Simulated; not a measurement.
# Mo/SiC/TaN: conductance against the thickness of the layer

Aim: the conductance of Mo/SiC/TaN junctions as the barrier thickens. The lower electrode is Mo bcc(001), the upper one TaN rock salt(001); the barrier is SiC zinc blende(001) (C and C faces). In the first transport cell, after relaxation, the nearest pair of electrode and barrier is Mo–C at 2.40 Å, at a slant, at the lower face and Ta–C at 2.19 Å, at a slant, at the upper one. All share a net of side 3.15 Å, which strains the lower electrode by +0.0 %, the upper one by +0.8 % and the barrier by +1.7 %, against typed lattice constants near PBE's. The first steps treat the bulk electrodes alone.

Calculated with an electronic-structure code; PBE DFT, plane waves, PAW files, in the first sound run; inputs show where later runs differ.

## Step 1: Starting point

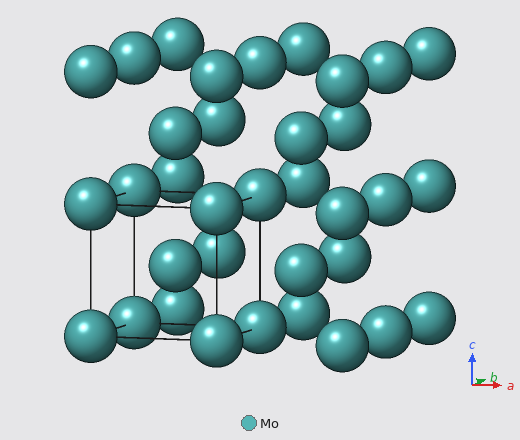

Start, viewed slightly off an axis; molybdenum teal. 2×2×2 cells are drawn. Some periodic images of atoms are drawn too.

Coordinates:

```cif
data_structure
_symmetry_space_group_name_H-M 'P 1'
_symmetry_Int_Tables_number 1
_cell_length_a 3.1500
_cell_length_b 3.1500
_cell_length_c 3.1500
_cell_angle_alpha 90.000
_cell_angle_beta 90.000
_cell_angle_gamma 90.000
_cell_volume 31.26
loop_
_atom_site_label
_atom_site_type_symbol
_atom_site_fract_x
_atom_site_fract_y
_atom_site_fract_z
_atom_site_occupancy
Mo1 Mo 0.00000 0.00000 0.00000 1
Mo2 Mo 0.50000 0.50000 0.50000 1
```

## Step 2: The strained electrode, 2 atoms, electrode Mo bcc(001)

The electrode is held to the junction's net and relaxed along the normal; its spacing is used for the ideal lead layers.

File input.yaml:

```yaml
crystal:
  lattice:
    - [3.15, 0.0, 0.0]
    - [0.0, 3.15, 0.0]
    - [0.0, 0.0, 3.15]
  atoms:
    - { symbol: Mo, position: [0.0, 0.0, 0.0] }
    - { symbol: Mo, position: [0.5, 0.5, 0.5] }
kpoints:
  mp_grid: { grid: [10, 10, 10] }
scf:
  occupations: { method: fermi_dirac, width: 0.1 }
  max_iter: 150
hamiltonian:
  xc: pbe
relax:
  f_tol: 0.01
  max_steps: 40
  cell: { fix: [a, b, angles] }
```

Launch:

```bash
> dft run input.yaml --threads 4 --pin off --max-ram 12288MiB --backend cpu --events-out ev --progress --plain --runs-dir out
```

Numbers of over 12 decimals in the logs are rounded to 6 here.

Log:

```text
Warning: crystal.symmetry: narrowed to the stabiliser of the fixed cell quantities (relax.cell.fix) — unitary ops 96 → 32. The narrowing is safe, since a smaller group never makes results wrong: the run goes on under it, on as many k-points as the starting group would need, or more. Excluded: 64 operations that would move a fixed cell quantity at a test strain (relax.cell.fix fixes a, b, alpha, beta, gamma). The cell can leave their symmetry as it relaxes.
Engine: dft, aarch64-unknown-linux-gnu
Pseudopotentials: kind: paw
Pseudopotential: Mo, paw, valence charge 14, recommended cutoff 420 eV (normal), Mo.paw
Functional definition: PBE
  parameter kappa = 0.804
  parameter beta = 0.066725
  exchange = pbe_x(kappa = kappa, mu = beta*pi^2/3)
  correlation = pbe_c(beta = beta)
Crystal: 2 atoms, lattice volume = 31.256 Å³
Basis set: ecut = 420 eV, 619 PW (Γ), exchange–correlation on 48×48×48 points (8 copies of the dense FFT grid, shifted against one another)
Bands: 18, of which v1, the nominal top of the filled ones, is band 14 counted from 1 (13 counted from 0)
Symmetry: 32 space group operations
k-points: 126 of 1000
Non-local potential: Mo, projectors of the file, l = 0: 3, l = 1: 2, l = 2: 2, l = 3: 1
PAW form: soft (Blöchl's): semilocal exchange-correlation on the pseudo side does not see the compensation charge
PAW one-centre angular grid: Mo, 590 points (default); XC on 64 Gauss nodes
Initial density: superposition of atomic densities (neutral atoms: chi_scale 0, normalization atom), corrected by the library's trained network
Initial wavefunctions: pseudopotential atomic-orbital guess
Functional: x = pbe(κ = 0.804, μ = 0.219515), c = pbe(β = 0.066725)
SCF iter   1: F=—  HF=-9912.065036 eV  |F-HF|=—  |Δ(HF+E_count)|=         —  Δρ=2.60e-3  dr2=9.10e-4  ethr=1.77e-3  ⟨swp⟩=5.2  Hψ=10044  notcnv=0
preconditioner: auto → none  [metal: Δε(μ)=0.076 eV  Ē_g=4.627 eV  σ=0.100 eV  W_gap=0.19  n_scr=6 (ndim 8)  ℏωp=23.0 eV  f_vac=0.000  D(μ)=1.24/eV (n_scr^D=6)  sad-step TF]
SCF iter   2: F=—  HF=-9912.065050 eV  |F-HF|=—  |Δ(HF+E_count)|=   1.47e-5  Δρ=1.57e-3  dr2=3.43e-4  ethr=3.25e-6  ⟨swp⟩=2.1  Hψ=4261  notcnv=0
SCF iter   3: F=—  HF=-9912.065083 eV  |F-HF|=—  |Δ(HF+E_count)|=   3.23e-5  Δρ=3.74e-4  dr2=3.27e-5  ethr=1.22e-6  ⟨swp⟩=1.6  Hψ=3013  notcnv=0
SCF iter   4: F=—  HF=-9912.065074 eV  |F-HF|=—  |Δ(HF+E_count)|=   8.88e-6  Δρ=1.47e-4  dr2=2.47e-6  ethr=1.17e-7  ⟨swp⟩=2.7  Hψ=3966  notcnv=0
SCF iter   5: F=—  HF=-9912.065075 eV  |F-HF|=—  |Δ(HF+E_count)|=   8.94e-7  Δρ=4.45e-5  dr2=3.93e-7  ethr=8.82e-9  ⟨swp⟩=2.0  Hψ=4055  notcnv=0
SCF iter   6: F=-9912.065075 eV  HF=-9912.065075 eV  |F-HF|=3.38e-8  |Δ(HF+E_count)|=   1.54e-7  Δρ=1.50e-5  dr2=3.93e-8  ethr=3.57e-10  ⟨swp⟩=4.0  Hψ=7840  notcnv=0
SCF 1 converged in 6 iterations: F = -9912.065075 eV  dr2 = 3.93e-8
  greatest PAW one-centre occupation: 0.998 electrons in one spin orbital (limit 2), on the Mo atom at site 1 (counted from 0), in its partial waves of l = 0
relax step   1: F+E_penalty+E_count = -9912.06507451 eV  Δ(F+E_penalty+E_count) = +0.000e0 eV  max|allowed force component| = 2.416e-30 eV/Å  Δτ_max = 0.0000 Å  P = +2.545 GPa  Ω = 31.256 Å³  fix = [a, b, alpha, beta, gamma]  reactions: a +2.545, b +2.545 GPa  (6 SCF iters, dr2 threshold 1.00e-7 eV, accepted)
Crystal: 2 atoms, lattice volume = 31.818 Å³
Initial density: handed on by an earlier stage of this run
Initial wavefunctions: those handed on with the density
iter 1 solved again at ethr=1.55e-6 eV; its pass at ethr=3.10e-3 eV (dr2=4.35e-4 eV) is discarded
SCF iter   1: F=—  HF=-9912.059291 eV  |F-HF|=—  |Δ(HF+E_count)|=         —  Δρ=2.13e-3  dr2=4.44e-4  ethr=1.55e-6  ⟨swp⟩=2.0  Hψ=14483  notcnv=0
preconditioner: auto → none  [metal: Δε(μ)=0.005 eV  Ē_g=4.528 eV  σ=0.100 eV  W_gap=0.01  n_scr=6 (ndim 8)  ℏωp=22.8 eV  f_vac=0.000  D(μ)=1.26/eV (n_scr^D=6)]
SCF iter   2: F=—  HF=-9912.059379 eV  |F-HF|=—  |Δ(HF+E_count)|=   8.71e-5  Δρ=1.07e-3  dr2=1.10e-4  ethr=1.55e-6  ⟨swp⟩=1.0  Hψ=2268  notcnv=0
SCF iter   3: F=—  HF=-9912.059417 eV  |F-HF|=—  |Δ(HF+E_count)|=   3.86e-5  Δρ=4.87e-5  dr2=5.77e-7  ethr=3.93e-7  ⟨swp⟩=1.0  Hψ=2268  notcnv=0
iter 4 did not close the SCF: its close was put off for the readings that it lacked (scf_convergence_deferred on its scf_iter line)
SCF iter   4: F=-9912.059417 eV  HF=-9912.059417 eV  |F-HF|=4.46e-9  |Δ(HF+E_count)|=   8.47e-8  Δρ=1.44e-5  dr2=1.52e-8  ethr=2.06e-9  ⟨swp⟩=2.0  Hψ=3971  notcnv=0
iter 5 did not close the SCF: its close was put off for the readings that it lacked (scf_convergence_deferred on its scf_iter line)
SCF iter   5: F=-9912.059417 eV  HF=-9912.059417 eV  |F-HF|=1.76e-10  |Δ(HF+E_count)|=   5.36e-9  Δρ=2.20e-6  dr2=4.53e-10  ethr=5.43e-11  ⟨swp⟩=2.3  Hψ=3084  notcnv=0
SCF iter   6: F=-9912.059417 eV  HF=-9912.059417 eV  |F-HF|=9.09e-12  |Δ(HF+E_count)|=  2.42e-10  Δρ=2.66e-7  dr2=8.60e-12  ethr=1.62e-12  ⟨swp⟩=1.0  Hψ=7048  notcnv=0
SCF 2 converged in 6 iterations: F = -9912.059417 eV  dr2 = 8.60e-12
relax step   2: F+E_penalty+E_count = -9912.05941710 eV  Δ(F+E_penalty+E_count) = +5.657e-3 eV  max|allowed force component| = 1.331e-30 eV/Å  Δτ_max = 0.0000 Å  P = -2.024 GPa  Ω = 31.818 Å³  energy of the carried Pulay correction = -1.674e-4 eV  fix = [a, b, alpha, beta, gamma]  (6 SCF iters, dr2 threshold 2.00e-7 eV, rejected (line search))
Crystal: 2 atoms, lattice volume = 31.433 Å³
iter 1 solved again at ethr=7.77e-7 eV; its pass at ethr=3.10e-3 eV (dr2=2.18e-4 eV) is discarded
SCF iter   1: F=—  HF=-9912.066307 eV  |F-HF|=—  |Δ(HF+E_count)|=         —  Δρ=1.46e-3  dr2=2.03e-4  ethr=7.77e-7  ⟨swp⟩=2.4  Hψ=14351  notcnv=0
preconditioner: auto → none  [metal: Δε(μ)=0.026 eV  Ē_g=4.595 eV  σ=0.100 eV  W_gap=0.06  n_scr=6 (ndim 8)  ℏωp=22.9 eV  f_vac=0.000  D(μ)=1.25/eV (n_scr^D=6)]
SCF iter   2: F=—  HF=-9912.066347 eV  |F-HF|=—  |Δ(HF+E_count)|=   3.99e-5  Δρ=7.28e-4  dr2=5.03e-5  ethr=7.24e-7  ⟨swp⟩=1.0  Hψ=2268  notcnv=0
SCF iter   3: F=—  HF=-9912.066368 eV  |F-HF|=—  |Δ(HF+E_count)|=   2.08e-5  Δρ=3.21e-5  dr2=2.43e-7  ethr=1.80e-7  ⟨swp⟩=1.0  Hψ=2268  notcnv=0
SCF iter   4: F=—  HF=-9912.066367 eV  |F-HF|=—  |Δ(HF+E_count)|=   1.37e-7  Δρ=1.05e-5  dr2=7.66e-9  ethr=8.67e-10  ⟨swp⟩=2.0  Hψ=3969  notcnv=0
SCF iter   5: F=—  HF=-9912.066367 eV  |F-HF|=—  |Δ(HF+E_count)|=   2.67e-9  Δρ=1.24e-6  dr2=1.80e-10  ethr=2.73e-11  ⟨swp⟩=2.4  Hψ=3598  notcnv=0
SCF iter   6: F=-9912.066367 eV  HF=-9912.066367 eV  |F-HF|=1.82e-12  |Δ(HF+E_count)|=  5.28e-11  Δρ=1.87e-7  dr2=4.10e-12  ethr=1.00e-12  ⟨swp⟩=5.0  Hψ=9748  notcnv=0
SCF 3 converged in 6 iterations: F = -9912.066367 eV  dr2 = 4.10e-12
relax step   3: F+E_penalty+E_count = -9912.06636741 eV  Δ(F+E_penalty+E_count) = -1.293e-3 eV  max|allowed force component| = 7.691e-30 eV/Å  Δτ_max = 0.0000 Å  P = +1.049 GPa  Ω = 31.433 Å³  energy of the carried Pulay correction = -5.318e-5 eV  fix = [a, b, alpha, beta, gamma]  reactions: a +1.623, b +1.623 GPa  (6 SCF iters, accepted)
[...]
relax step   4: F+E_penalty+E_count = -9912.06637161 eV  Δ(F+E_penalty+E_count) = -4.197e-6 eV  max|allowed force component| = 6.508e-30 eV/Å  Δτ_max = 0.0000 Å  P = +1.105 GPa  Ω = 31.427 Å³  energy of the carried Pulay correction = -5.116e-5 eV  fix = [a, b, alpha, beta, gamma]  reactions: a +1.658, b +1.658 GPa  (6 SCF iters, dr2 threshold 2.55e-8 eV, accepted)
Initial wavefunctions: pseudopotential atomic-orbital guess (no wavefunctions were taken with the density)
iter 1 solved again at ethr=4.34e-8 eV; its pass at ethr=3.10e-3 eV (dr2=1.22e-5 eV) is discarded
SCF iter   1: F=—  HF=-9912.066420 eV  |F-HF|=—  |Δ(HF+E_count)|=         —  Δρ=1.68e-5  dr2=1.27e-8  ethr=4.34e-8  ⟨swp⟩=3.0  Hψ=16381  notcnv=0
SCF iter   2: F=—  HF=-9912.066425 eV  |F-HF|=—  |Δ(HF+E_count)|=   5.40e-6  Δρ=7.68e-6  dr2=2.29e-9  ethr=4.54e-11  ⟨swp⟩=2.1  Hψ=3990  notcnv=0
SCF iter   3: F=—  HF=-9912.066425 eV  |F-HF|=—  |Δ(HF+E_count)|=   2.17e-9  Δρ=1.09e-6  dr2=8.98e-11  ethr=8.17e-12  ⟨swp⟩=2.6  Hψ=3793  notcnv=0
iter 4 did not close the SCF: its close was put off for the readings that it lacked (scf_convergence_deferred on its scf_iter line)
SCF iter   4: F=-9912.066425 eV  HF=-9912.066425 eV  |F-HF|=3.64e-12  |Δ(HF+E_count)|=  5.64e-11  Δρ=2.16e-7  dr2=2.86e-12  ethr=1.00e-12  ⟨swp⟩=2.0  Hψ=3989  notcnv=0
iter 5 did not close the SCF: its close was put off for the readings that it lacked (scf_convergence_deferred on its scf_iter line)
SCF iter   5: F=-9912.066425 eV  HF=-9912.066425 eV  |F-HF|=1.82e-12  |Δ(HF+E_count)|=  1.82e-12  Δρ=3.11e-8  dr2=9.55e-14  ethr=1.00e-12  ⟨swp⟩=1.0  Hψ=2268  notcnv=0
iter 6 did not close the SCF: its close was put off for the readings that it lacked (scf_convergence_deferred on its scf_iter line)
SCF iter   6: F=-9912.066425 eV  HF=-9912.066425 eV  |F-HF|=0.00e0  |Δ(HF+E_count)|=  5.46e-12  Δρ=2.75e-9  dr2=7.50e-16  ethr=1.00e-12  ⟨swp⟩=1.0  Hψ=2268  notcnv=0
iter 7 did not close the SCF: its close was put off for the readings that it lacked (scf_convergence_deferred on its scf_iter line)
SCF iter   7: F=-9912.066425 eV  HF=-9912.066425 eV  |F-HF|=3.64e-12  |Δ(HF+E_count)|=  3.64e-12  Δρ=5.29e-10  dr2=3.22e-17  ethr=1.00e-12  ⟨swp⟩=1.0  Hψ=2268  notcnv=0
SCF iter   8: F=-9912.066425 eV  HF=-9912.066425 eV  |F-HF|=1.82e-12  |Δ(HF+E_count)|=    0.00e0  Δρ=1.54e-10  dr2=2.40e-18  ethr=1.00e-12  ⟨swp⟩=1.0  Hψ=5040  notcnv=0
SCF 5 converged in 8 iterations: F = -9912.066425 eV  dr2 = 2.40e-18
relax step   5: F+E_penalty+E_count = -9912.06642542 eV  Δ(F+E_penalty+E_count) = -5.381e-5 eV  max|allowed force component| = 2.071e-30 eV/Å  Δτ_max = 0.0000 Å  P = +1.104 GPa  Ω = 31.427 Å³  fix = [a, b, alpha, beta, gamma]  reactions: a +1.657, b +1.657 GPa  stress off target by 2.79e-3 GPa on what of the cell is left free  SCF on the basis re-selected at this cell (its energy is not comparable with the rows above)  (8 SCF iters)
basis re-selected at this cell: Δ(F+E_penalty+E_count) = -5.381e-5 eV, ΔP = -0.001 GPa vs the last step (what re-selecting the basis moved, of the pressure what is left beyond the Pulay correction that the steps carried, after the strain that the cell walked since its last selection, with what the two solves' SCF thresholds leave and, on support functions, any second-order correction that the steps lacked; it is no m [...]
SCF converged after 8 iterations
Free energy (F): -9912.066425 eV
Harris-Foulkes:  -9912.066425 eV  (|F-HF|=1.82e-12)
Internal energy: -9912.024885 eV  (E = F + TS)
E sigma→0 (E₀):  -9912.045655 eV
Entropy (-TS):   -0.041541 eV (-20.770 meV/atom)
Fermi energy:    21.009118 eV
--- Per-component energies (eV) ---
  E_band       = -112.959528
  E_kinetic    = 881.733763
  E_local      = -1575.422800  (includes V_loc(G=0)·N_el)
  E_nonlocal   = 285.225483
  E_hartree    = 520.736811
  E_xc         = -367.123459
  E_vxc        = -458.216004  (∫ρ·V_xc dr)
  E_paw        = -6402.421859  (= ΣΔE_a)
  E_vpaw       = -287.753675  (= ΣTr[D̂ρ^β])
  E_aug_tail   = 0.000083  (compensation charges beyond the density's cutoff)
  E_ewald      = -3254.752907
  E_smearing   = -0.041541  (= −TS)
  E_closure    = 0.000000  (closes the sum)
  Σ components = -9912.066425   (vs F -9912.066425, Δ=0.00e0)
--- Forces (eV/Å), atoms counted from 1 ---
  atom   1  Mo     0.00000000    -0.00000000     0.00000000
  atom   2  Mo     0.00000000    -0.00000000     0.00000000
  max |Σ_I F_I| component: 4.00e-29 eV/Å
--- Stress (GPa, compression-positive) ---
        1.656934      -0.000000       0.000000
       -0.000000       1.656934      -0.000000
        0.000000      -0.000000      -0.002792
  P = ⅓ Tr σ = 1.1037 GPa (11.037 kbar)
--- Band table (eV; the first three rows and the last of 126) ---
  k-point 0: bands = [... 10 lower, 15.5922, 19.6078, 19.6078, 19.6697, 22.5917, 22.6714, 24.9173, 24.9364]
  k-point 1: bands = [... 10 lower, 15.7657, 19.5979, 19.5979, 19.7655, 22.3027, 22.7679, 24.3479, 24.3479]
  k-point 2: bands = [... 10 lower, 16.2718, 19.5989, 19.5989, 20.0495, 21.5366, 23.0369, 23.1951, 23.1951]
  k-point 125: bands = [... 10 lower, 18.3803, 18.3803, 18.3803, 18.3803, 23.3840, 23.3840, 23.4277, 23.4277]
--- Relaxed structure (4 steps of the walk, 3 accepted, 1 SCFs on fresh bases) ---
  F+E_penalty+E_count = -9912.06642542 eV   max|allowed force component| = 2.071e-30 eV/Å   (the final SCF, on the basis selected at the relaxed cell)
  cell:  # Å, volume = 31.4267 Å³
    - [3.15, 0, 0.0]
    - [0, 3.15, 0.0]
    - [0.0, 0.0, 3.167215]
  atoms:
    - { symbol: Mo, position: [0.0, 0.0, 0.0] }
    - { symbol: Mo, position: [0.5, 0.5, 0.500000] }
```

Run time: 4.2 s. Hardware: 4 threads of Arm Neoverse V2, shared host; peak memory 0.37 GiB.

Relaxation path:

```tsv
step	energy less that of the first step (eV)	largest force component (eV/Å)	pressure (GPa)	volume (Å³)
1	0.0000	0.0000	2.54	31.26
2	0.0057	0.0000	-2.02	31.82
3	-0.0013	0.0000	1.05	31.43
4	-0.0013	0.0000	1.10	31.43
5*	-0.0014	0.0000	1.10	31.43
```

Relaxation steps marked * repeat the geometry before them on a plane-wave basis chosen anew for their cell, so energy and pressure can jump there. Relaxation step 2 was tried and not accepted.

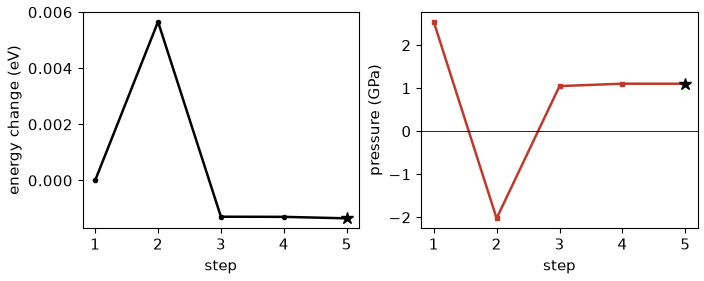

Energy and pressure along the relaxation. Stars mark steps on a basis chosen anew.

```tsv
cell as run	before	after	change
a (Å)	3.150	3.150	+0.0 %
b (Å)	3.150	3.150	+0.0 %
c (Å)	3.150	3.167	+0.5 %
volume (Å³/atom)	15.63	15.71	+0.5 %
```

The relaxed structure:

```cif
data_structure
_symmetry_space_group_name_H-M 'P 1'
_symmetry_Int_Tables_number 1
_cell_length_a 3.1500
_cell_length_b 3.1500
_cell_length_c 3.1672
_cell_angle_alpha 90.000
_cell_angle_beta 90.000
_cell_angle_gamma 90.000
_cell_volume 31.43
loop_
_atom_site_label
_atom_site_type_symbol
_atom_site_fract_x
_atom_site_fract_y
_atom_site_fract_z
_atom_site_occupancy
Mo1 Mo 0.00000 0.00000 0.00000 1
Mo2 Mo 0.50000 0.50000 0.50000 1
```

Numbers from this step:

| Quantity | Value |
| --- | --- |
| free energy | -9912.0664 eV |
| Fermi energy | 21.01 eV |
| pressure | 1.104 GPa |

The cell grew by 0.5 % in volume.

[end of part 1 of 7]

[Logs are printed without paths, hosts, clocks, repeated set-up lines and the standing remarks that a program may print on its own settings, such as how far it seeks lower states.]

[Hosts, paths, dates, database ids (printed as entryN), source tags and the programs' standing remarks are cut or masked in the printed files.]
